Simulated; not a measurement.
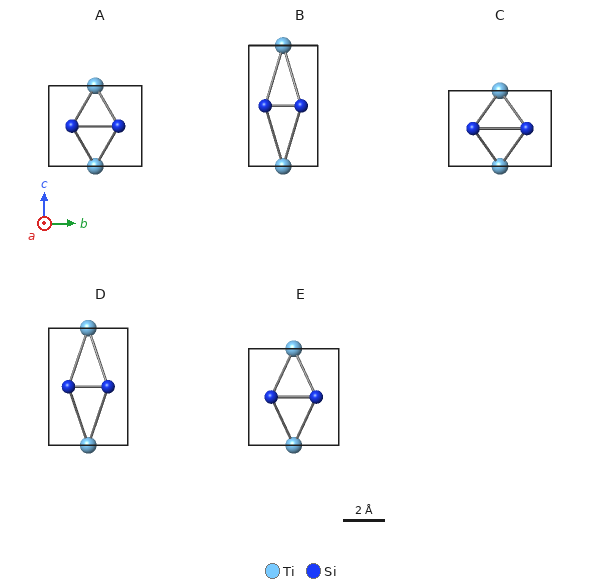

5 geometries from one relaxation of solid TiSi₂ (a generated structure, set up in Pmmm) (coarse preliminary run), in shuffled order. The picture is a ball-and-stick view of the cell of the calculation, seen along the a axis.

Computed with DFT PBE, scalar-relativistic, plane waves, PAW. (plane-wave cutoff 420 eV; k-point mesh 8 × 6 × 4; occupations gaussian; smearing width 0.1 eV; no spin polarisation; cell and atoms relaxed; force threshold 0.04 eV/Å; at most 70 steps)

### Put them in the order of the run, from the start to the converged end.

B, D, E, A, C. They are steps 0, 3, 7, 10, 20, at +4871 meV per atom, +2035 meV per atom, +602 meV per atom, +228 meV per atom relative to the last. After 17 accepted moves (20 points after the start) the energy has fallen by 4871 meV per atom. The largest force component goes from 13 to 0.002 eV/Å. Pressure: 114.71 GPa at the start and −0.01 GPa at the end. The SCF was repeated 3 times at an unchanged geometry on a basis and grid sized afresh for the cell, which shifted the energy by 145 meV per atom at most. The largest moves relative to the cell, 0.005 Å, are those of Si atoms. Ti stays in place. Cell: a 2.079 → 2.669 Å (+28.4 %), b 3.432 → 5.108 Å (+48.8 %), c 6.026 → 3.769 Å (−37.5 %). Volume +19.5 %. Some distances before and after: Si–Si 2.748 → 3.785 Å, Si–Si 2.646 → 3.605 Å, Si–Si 1.796 → 2.684 Å, Si–Si 1.636 → 2.424 Å. The space group stays Pmmm (No. 47).

Limits of the set-up: the k-point mesh may be coarse for a cell with partly filled bands.

Timing: a run of the PBE cell relaxation behind this (3 atoms in its input) needed 49 s (wall time) on one thread of Arm Neoverse V2, with a peak memory of 0.34 GiB. Launch command: `dft run input.yaml --threads 1 --pin off --max-ram 2560MiB --backend cpu --events-out ev --progress --plain --runs-dir out`. The host was shared, and the program was a development build.
